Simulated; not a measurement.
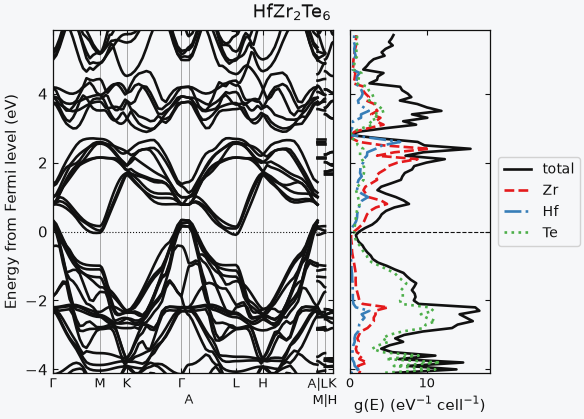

Band structure and density of states. Energies are counted from the Fermi level. The partial curves are projected on Löwdin-orthogonalised atomic shells.

Q: What lattice type does the k path imply?

A: A hexagonal (primitive) lattice: the path Γ–M–K–Γ–A–L–H–A|L–M|H–K runs through the special points of its Brillouin zone.

Input of the run:

```
crystal:
  lattice:
    - [3.9714759462, 2.89e-08, 0.0]
    - [-1.9857379981, 3.4393990455, 0.0]
    - [0.0, 0.0, 21.3606189]
  atoms:
    - { symbol: Zr, position: [0.0, 0.0, 0.834599] }
    - { symbol: Zr, position: [0.0, 0.0, 0.165401] }
    - { symbol: Hf, position: [0.0, 0.0, 0.5] }
    - { symbol: Te, position: [0.3333333333, 0.6666666667, 0.918923] }
    - { symbol: Te, position: [0.3333333333, 0.6666666667, 0.249809] }
    - { symbol: Te, position: [0.3333333333, 0.6666666667, 0.58311] }
    - { symbol: Te, position: [0.6666666667, 0.3333333333, 0.081077] }
    - { symbol: Te, position: [0.6666666667, 0.3333333333, 0.41689] }
    - { symbol: Te, position: [0.6666666667, 0.3333333333, 0.750191] }
basis:
  ecutwfc: 500
kpoints:
  mp_grid: { grid: [12, 12, 2] }
  band_path:
    path:
      - [[0.0, 0.0, 0.0], [0.5, 0.0, 0.0], [0.33333333, 0.33333333, 0.0], [0.0, 0.0, 0.0], [0.0, 0.0, 0.5], [0.5, 0.0, 0.5], [0.33333333, 0.33333333, 0.5], [0.0, 0.0, 0.5]]
      - [[0.5, 0.0, 0.5], [0.5, 0.0, 0.0]]
      - [[0.33333333, 0.33333333, 0.5], [0.33333333, 0.33333333, 0.0]]
    npoints: 14
hamiltonian:
  xc: r2scan
scf:
  occupations: { method: gaussian, width: 0.1 }
  n_extra_bands: 22
output:
  forces: true
  stress: true
  eigenvalues: true
  populations: true
  dos: { projected: true, de: 0.02, nscf_kmesh: { grid: [15, 15, 3] } }
  bader: true
  write_density: true
  write_potential: true
  elf: true
  volumetric_format: npy
```

Run as:
```bash
dft run input.yaml --threads 4 --pin off --max-ram 8192MiB --backend cpu --events-out ev --progress --plain --runs-dir out
```

Q: Metal, semiconductor or insulator?

A: A metal: bands cross the Fermi level along this path.

Q: What is the density of states at the Fermi level?

A: The density of states at the Fermi level isn't well fixed here: it changes fast, and within 0.3 eV it runs from 0.78 to 3.5 per eV and cell.

Q: Which levels at H lie nearest to the Fermi level?

A: At H the nearest levels lie 2.25 eV below and 1.66 eV above the Fermi level.

The structure is an invented one, so it need not be a known or stable phase. Spin-orbit coupling is left out, which matters for Hf.

The r2SCAN single point behind this (9 atoms in its input) needed 2.2 min on 4 threads of Intel Xeon Platinum 8259CL (Skylake/Cascade Lake), with a peak memory of 3.3 GiB. The host was shared, and the program was a development build.
